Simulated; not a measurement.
AlN: band-structure calculation

The run: band-structure calculation of AlN (4 atoms in the cell). Method and program: DFT, PBE, plane waves, PAW, no spin polarisation.

The structure was built on a prototype by a generator. The geometry comes from this level: r2SCAN (a point of a series of strains). It belongs to a series of runs on one base structure; here: uniaxial_z strain -4.0%. Figures and captions count atoms from 1; the log counts them from 0 in places.

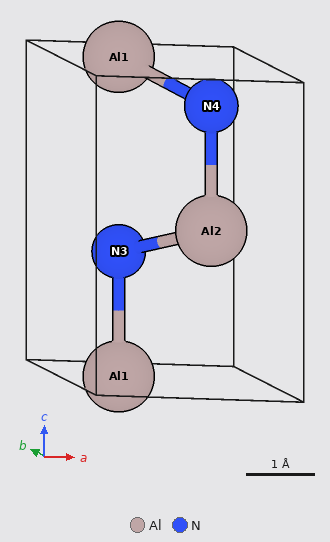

Fig. 1: The structure as given in the input (ball-and-stick view of the cell of the calculation, seen slightly off an axis; atoms are numbered from 1 in the order of the input).

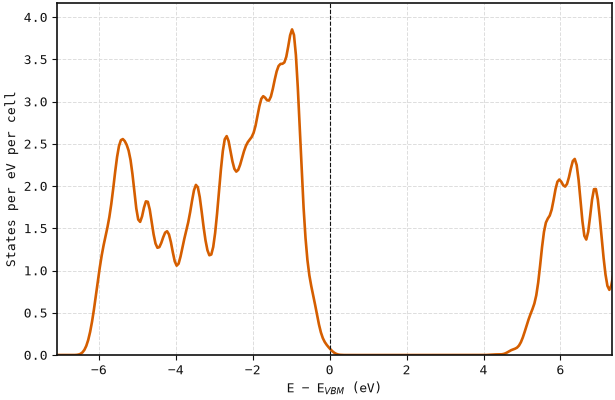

Fig. 2: Density of states (the curve is built from the levels of the k mesh with Gaussians 0.3 eV wide, which also blur the band edges), with energies from the valence-band top. There is a gap of 4.34 eV on the k-point mesh. Small ripples come from the finite k-point mesh.

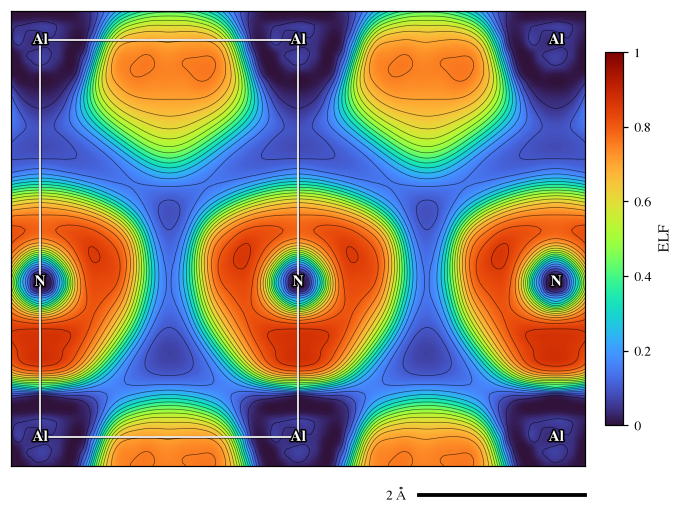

Fig. 3: ELF on the (010) plane of the conventional cell. The fields are those of the smooth PAW valence density.

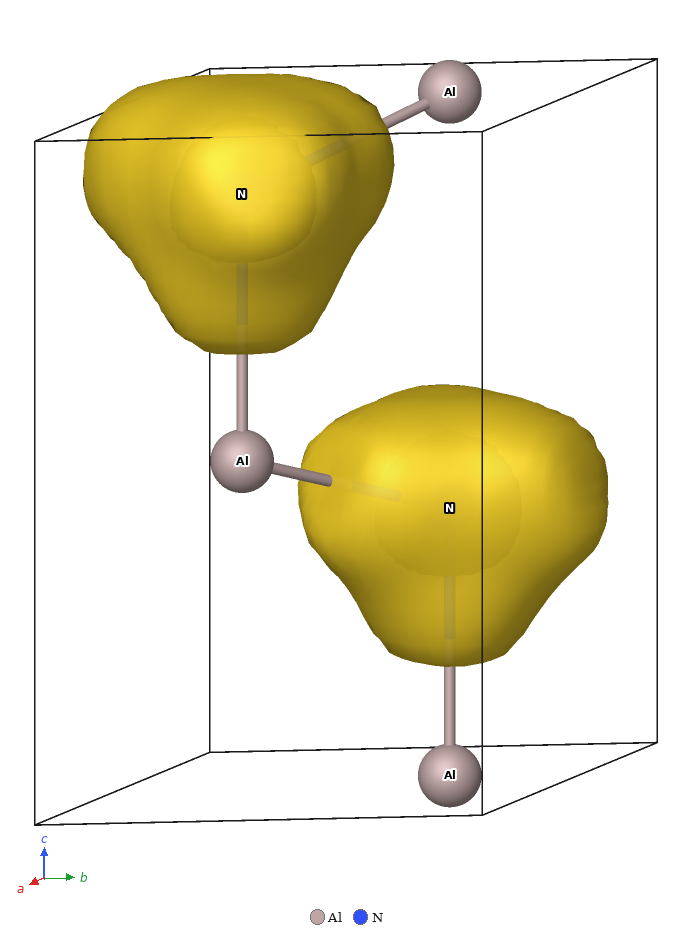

Fig. 4: Isosurface of the electron localisation function at 0.75 (yellow), seen slightly off an axis. Only the valence region is drawn (cores and ρ < 0.01 e/Å³ removed). Sticks mark near contacts. The outline is the cell set on symmetry axes. Along the contacts the grid gives the following.

The input and output of the run follow.

The input:
```yaml
crystal:
  lattice:
    - [3.1066937602, 0.0, 0.0]
    - [-1.5533468801, 2.6904757181, 0.0]
    - [0.0, 0.0, 4.7794478898]
  atoms:
    - { symbol: Al, position: [0.3333333333, 0.6666666667, -0.0079139679] }
    - { symbol: Al, position: [0.6666666667, 0.3333333333, 0.4920860321] }
    - { symbol: "N", position: [0.3333333333, 0.6666666667, 0.3829139679] }
    - { symbol: "N", position: [0.6666666667, 0.3333333333, 0.8829139679] }
kpoints:
  mp_grid: { grid: [12, 12, 6] }
  band_path:
    path:
      - [0.0, 0.0, 0.0]
      - [0.5, 0.0, 0.0]
      - [0.3333333333, 0.3333333333, 0.0]
      - [0.0, 0.0, 0.5]
      - [0.5, 0.0, 0.5]
      - [0.3333333333, 0.3333333333, 0.5]
    npoints: 1
hamiltonian:
  xc: pbe
scf:
  occupations: { method: fermi_dirac, width: 0.02 }
  n_extra_bands: 5
output:
  forces: true
  stress: true
  eigenvalues: true
  write_density: true
  write_potential: true
  elf: true
  volumetric_format: npy
```

Command:
```bash
dft run input.yaml --threads 2 --pin off --max-ram 29491MiB --backend cpu --events-out ev --progress --plain --runs-dir out
```

Output:
```
scf.n_extra_bands = 5 over 8 filled bands (N_el = 16.0): the run solves 13 bands
Engine: dft, x86_64-unknown-linux-gnu
Pseudopotentials: kind: paw
Pseudopotential: Al, paw, valence charge 3, recommended cutoff 420 eV (normal), Al.paw
Pseudopotential: N, paw, valence charge 5, recommended cutoff 420 eV (normal), N.paw
Functional definition: PBE
  parameter kappa = 0.804
  parameter beta = 0.06672455060314922
  exchange = pbe_x(kappa = kappa, mu = beta*pi^2/3)
  correlation = pbe_c(beta = beta)
Crystal: 4 atoms, lattice volume = 39.949 Å³
Basis set: ecut = 420 eV, 759 PW (Γ), exchange–correlation on 48×48×64 points (8 copies of the dense FFT grid, shifted against one another)
Bands: 13, of which v1, the nominal top of the filled ones, is band 8 counted from 1 (7 counted from 0)
Symmetry: 12 space group operations
Space group: P63mc (ITA 186), of the structure as read, at distance tolerance 3.4e-5 Å
k-points: 76 of 864 (time reversal used)
Non-local potential: Al, projectors of the file, l = 0: 2, l = 1: 2, l = 2: 1
Non-local potential: N, projectors of the file, l = 0: 2, l = 1: 2, l = 2: 1
PAW form: soft (Blöchl's): semilocal exchange-correlation on the pseudo side does not see the compensation charge
PAW one-centre angular grid: Al, 110 points (default); XC on 64 Gauss nodes
PAW one-centre angular grid: N, 110 points (default); XC on 64 Gauss nodes
Initial density: superposition of atomic densities (neutral atoms: chi_scale 0, normalization atom), corrected by the library's trained network
Initial wavefunctions: pseudopotential atomic-orbital guess
Functional: x = pbe(κ = 0.804, μ = 0.2195149727645171), c = pbe(β = 0.06672455060314922)
SCF iter   1: F=—  HF=-1848.372004 eV  |F-HF|=—  |Δ(HF+E_count)|=         —  Δρ=9.88e-4  dr2=1.82e-4  ethr=1.77e-3  ⟨swp⟩=6.4  Hψ=6682  notcnv=0
preconditioner: auto → none  [insulator: Δε(μ)=4.333 eV  Ē_g=14.166 eV  σ=0.020 eV  W_gap=1.00  n_scr=8 (ndim 8)  ℏωp=23.5 eV  f_vac=0.000  D(μ)=0.00/eV (n_scr^D=0)  ε∞_Penn≈3.8]
SCF iter   2: F=—  HF=-1848.372291 eV  |F-HF|=—  |Δ(HF+E_count)|=   2.87e-4  Δρ=4.68e-4  dr2=2.64e-5  ethr=1.14e-6  ⟨swp⟩=2.3  Hψ=2227  notcnv=0  defer=3
SCF iter   3: F=—  HF=-1848.372746 eV  |F-HF|=—  |Δ(HF+E_count)|=   4.55e-4  Δρ=7.41e-5  dr2=7.74e-7  ethr=1.65e-7  ⟨swp⟩=2.5  Hψ=1542  notcnv=0  defer=3
iter 4 did not close the SCF: its close was put off for the readings that it lacked (scf_convergence_deferred on its scf_iter line)
SCF iter   4: F=-1848.372748 eV  HF=-1848.372748 eV  |F-HF|=7.14e-9  |Δ(HF+E_count)|=   2.10e-6  Δρ=7.16e-6  dr2=8.58e-9  ethr=4.83e-9  ⟨swp⟩=2.0  Hψ=1479  notcnv=0  defer=3
iter 5 did not close the SCF: its close was put off for the readings that it lacked (scf_convergence_deferred on its scf_iter line)
SCF iter   5: F=-1848.372748 eV  HF=-1848.372748 eV  |F-HF|=2.71e-11  |Δ(HF+E_count)|=   8.42e-9  Δρ=5.40e-7  dr2=6.48e-11  ethr=5.36e-11  ⟨swp⟩=2.6  Hψ=1592  notcnv=0  defer=3
SCF iter   6: F=-1848.372748 eV  HF=-1848.372748 eV  |F-HF|=1.82e-12  |Δ(HF+E_count)|=  3.55e-11  Δρ=1.17e-7  dr2=2.29e-12  ethr=1.00e-12  ⟨swp⟩=6.2  Hψ=5559  notcnv=0
SCF 1 converged in 6 iterations: F = -1848.372748 eV  dr2 = 2.29e-12
  greatest PAW one-centre occupation: 0.791 electrons in one spin orbital (limit 2), on the N atom at site 3 (counted from 0), in its partial waves of l = 0
NSCF: frozen V_eff on 6 k-points
SCF converged after 6 iterations
Free energy (F): -1848.372748 eV
Harris-Foulkes:  -1848.372748 eV  (|F-HF|=1.82e-12)
Internal energy: -1848.372748 eV  (E = F + TS)
E sigma→0 (E₀):  -1848.372748 eV
Fermi energy:    10.084922 eV
--- Per-component energies (eV) ---
  E_band       = 36.945593
  E_kinetic    = 322.972095
  E_local      = -440.074044  (includes V_loc(G=0)·N_el)
  E_nonlocal   = 111.594823
  E_hartree    = 153.544369
  E_xc         = -204.892803
  E_vxc        = -217.511199  (∫ρ·V_xc dr)
  E_paw        = -1190.900717  (= ΣΔE_a)
  E_vpaw       = -47.125008  (= ΣTr[D̂ρ^β])
  E_aug_tail   = 0.000199  (compensation charges beyond the density's cutoff)
  E_ewald      = -600.616669
  E_smearing   = -0.000000  (= −TS)
  E_closure    = -0.000000  (closes the sum)
  Σ components = -1848.372748   (vs F -1848.372748, Δ=0.00e0)
--- Forces (eV/Å), atoms counted from 1 ---
  atom   1  Al     0.00000000     0.00000000    -0.03767317
  atom   2  Al     0.00000000    -0.00000000    -0.03767317
  atom   3  N     -0.00000000    -0.00000000     0.03773624
  atom   4  N      0.00000000     0.00000000     0.03773624
  max |Σ_I F_I| component: 1.26e-4 eV/Å
--- Stress (GPa, compression-positive) ---
       10.227556      -0.000000      -0.000000
       -0.000000      10.227556       0.000000
       -0.000000       0.000000      19.089612
  P = ⅓ Tr σ = 13.1816 GPa (131.816 kbar)
--- Band table (eV; the first three rows and the last of 76) ---
  k-point 0: bands = ["-7.8116", "-5.3475", "1.6040", "6.5411", "6.5411", "7.3224", "7.3224", "7.9136", "12.2487", "14.3542", "18.7315", "18.7315", "18.9174"]
  k-point 1: bands = ["-7.6919", "-5.5932", "2.0139", "6.5899", "6.5899", "7.2667", "7.2667", "7.3016", "12.7290", "14.4524", "18.6838", "18.6838", "18.7096"]
  k-point 2: bands = ["-7.3444", "-6.1681", "3.0691", "5.9733", "6.7264", "6.7264", "7.1169", "7.1169", "13.6495", "14.6037", "18.3674", "18.7246", "18.7246"]
  k-point 75: bands = ["-5.1336", "-5.1336", "2.5892", "2.5892", "3.6252", "3.6252", "7.0429", "7.0429", "15.4113", "15.4113", "15.8838", "15.8838", "20.0514"]
```

File rho_z.tsv:
```
# z_ang	rho[e/angstrom^3]
# format = dft-planar-average/11
# lattice	3.106693760	0.000000000	0.000000000
# lattice	-1.553346880	2.690475718	0.000000000
# lattice	0.000000000	0.000000000	4.779447890
# sites	4
# site	13	0.000000000	1.793650479	-0.037824397
# site	13	1.553346880	0.896825239	2.351899548
# site	7	0.000000000	1.793650479	1.830117356
# site	7	1.553346880	0.896825239	4.219841301
0.000000	3.912353e-1
0.149358	2.821424e-1
0.298715	2.088629e-1
0.448073	1.688303e-1
0.597431	1.562605e-1
0.746789	1.645815e-1
0.896146	1.909464e-1
1.045504	2.388278e-1
1.194862	3.157132e-1
1.344220	4.272599e-1
1.493577	5.588714e-1
1.642935	6.687106e-1
1.792293	7.271092e-1
1.941651	7.256966e-1
2.091008	6.550911e-1
2.240366	5.280409e-1
2.389724	3.912353e-1
2.539082	2.821424e-1
2.688439	2.088629e-1
2.837797	1.688303e-1
2.987155	1.562605e-1
3.136513	1.645815e-1
3.285870	1.909464e-1
3.435228	2.388278e-1
3.584586	3.157132e-1
3.733944	4.272599e-1
3.883301	5.588714e-1
4.032659	6.687106e-1
4.182017	7.271092e-1
4.331375	7.256966e-1
4.480732	6.550911e-1
4.630090	5.280409e-1
```

File v_z.tsv:
```
# z_ang	v_es[eV]	v_tot[eV]
# format = dft-planar-average/11
# xc	pbe
# density_cutoff_ev	1680
# datasets	Al=:simpson_from_first_knot:soft	N=:simpson_from_first_knot:soft
# lattice	3.106693760	0.000000000	0.000000000
# lattice	-1.553346880	2.690475718	0.000000000
# lattice	0.000000000	0.000000000	4.779447890
# sites	4
# site	13	0.000000000	1.793650479	-0.037824397
# site	13	1.553346880	0.896825239	2.351899548
# site	7	0.000000000	1.793650479	1.830117356
# site	7	1.553346880	0.896825239	4.219841301
0.000000	2.072841e0	-1.033552e1
0.149358	3.422472e0	-8.002580e0
0.298715	4.048531e0	-6.236044e0
0.448073	4.732064e0	-4.430917e0
0.597431	5.923307e0	-2.659419e0
0.746789	7.479450e0	-1.048947e0
0.896146	8.806527e0	5.594843e-2
1.045504	9.366774e0	1.561984e-1
1.194862	8.627791e0	-1.247648e0
1.344220	6.359602e0	-4.333950e0
1.493577	3.054988e0	-8.369441e0
1.642935	-3.165663e-1	-1.237650e1
1.792293	-2.547658e0	-1.518884e1
1.941651	-3.008203e0	-1.615493e1
2.091008	-1.888731e0	-1.520864e1
2.240366	7.947027e-2	-1.298051e1
2.389724	2.072841e0	-1.033552e1
2.539082	3.422472e0	-8.002580e0
2.688439	4.048531e0	-6.236044e0
2.837797	4.732064e0	-4.430917e0
2.987155	5.923307e0	-2.659419e0
3.136513	7.479450e0	-1.048947e0
3.285870	8.806527e0	5.594843e-2
3.435228	9.366774e0	1.561984e-1
3.584586	8.627791e0	-1.247648e0
3.733944	6.359602e0	-4.333950e0
3.883301	3.054988e0	-8.369441e0
4.032659	-3.165663e-1	-1.237650e1
4.182017	-2.547658e0	-1.518884e1
4.331375	-3.008203e0	-1.615493e1
4.480732	-1.888731e0	-1.520864e1
4.630090	7.947027e-2	-1.298051e1
```

Summary:

- outcome: converged
- space group (tolerance 0.01 Å): P6₃mc (186)
- electrons treated: 16
- free energy: −1848.3727 eV
- Fermi energy: 10.085 eV
- gap on the k-point mesh: 4.34 eV
- pressure: 13.18 GPa
- largest force (length of the vector): 0.038 eV/Å
- hardware: 2 threads of AMD EPYC (Zen 3), 1656 GiB of memory available, shared host
- wall time: 1.7 s (CPU time 3.1 s)
- peak memory: 0.48 GiB
